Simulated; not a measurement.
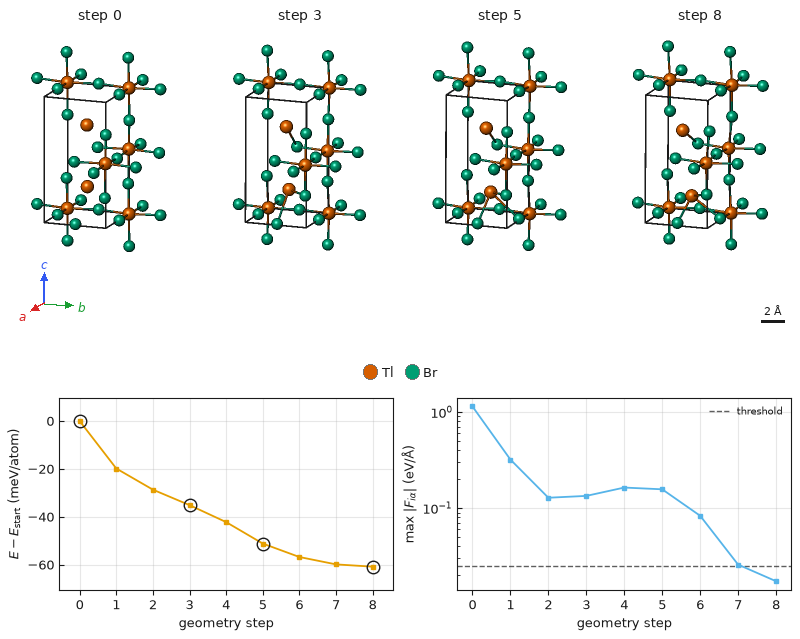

Frames of a relaxation of solid Tl2Br3 (a generated structure, set up in P1) (coarse preliminary run), marked on the history of the run. Style: ball-and-stick. Shown: the cell of the calculation, slightly off an axis.

All numbers below come from DFT PBE, scalar-relativistic, plane waves, PAW. (plane-wave cutoff 420 eV; k-point mesh 4 × 4 × 2; occupations gaussian; smearing width 0.2 eV; no spin polarisation; cell and atoms relaxed; force threshold 0.025 eV/Å; at most 60 steps)

Describe the path.

The run was cut off at its time limit before it had confirmed the relaxation, so the last structure need not be the relaxed one. The atom that moves furthest relative to the cell is a Tl atom (0.98 Å roughly along [1 1 −1]). By element the largest moves are Tl 0.98 Å, Br 0.38 Å. Cell: a 5.977 → 5.879 Å (−1.6 %), b 5.848 → 5.904 Å (+0.9 %), c 11.550 → 11.712 Å (+1.4 %), α 90.5° → 90.0°, β 90.0° → 90.8°, γ 90.7° → 89.7°. Volume +0.7 %. Near-neighbour distances that change, for instance: Br–Tl 4.156 → 3.230 Å, Br–Tl 4.080 → 3.222 Å, Br–Tl 3.941 → 3.235 Å, Br–Tl 3.941 → 3.368 Å. Among the angles between lasting bonds that change: Br–Tl–Br 90.8° → 80.0°, Br–Tl–Br 80.2° → 89.4°, Br–Tl–Br 98.4° → 90.7°. The space group stays P1 (No. 1). After 8 geometry steps the energy has fallen by 60.8 meV per atom. Largest force component: 1.1 eV/Å at the start, 0.017 eV/Å at the end. Pressure: −0.24 GPa at the start and 0.00 GPa at the end. The run took 5.3 min on 1 thread of Arm Neoverse V2, on a shared host, peak memory 0.67 GiB. From step 0 to 3: a Tl atom moves most (0.43 Å), volume −4.5 %, energy −35.1 meV per atom. From step 3 to 5: a Tl atom moves most (0.34 Å), volume +2.7 %, energy −16.1 meV per atom. From step 5 to 8: a Tl atom moves most (0.50 Å), volume +2.6 %, energy −9.6 meV per atom.

```
step  E − E(0), meV/atom  largest force component, eV/Å  pressure, GPa  volume, Å³/atom
   0                0.00                         1.1441          -0.24           40.368
   1              -19.81                         0.3204          -0.33           39.860
   2              -28.65                         0.1283           0.16           38.776
   3              -35.10                         0.1341           0.36           38.549
   4              -42.19                         0.1638           0.35           38.834
   5              -51.15                         0.1571           0.16           39.596
   6              -56.76                         0.0833           0.13           40.031
   7              -59.84                         0.0258           0.03           40.510
   8              -60.80                         0.0173           0.00           40.641
```
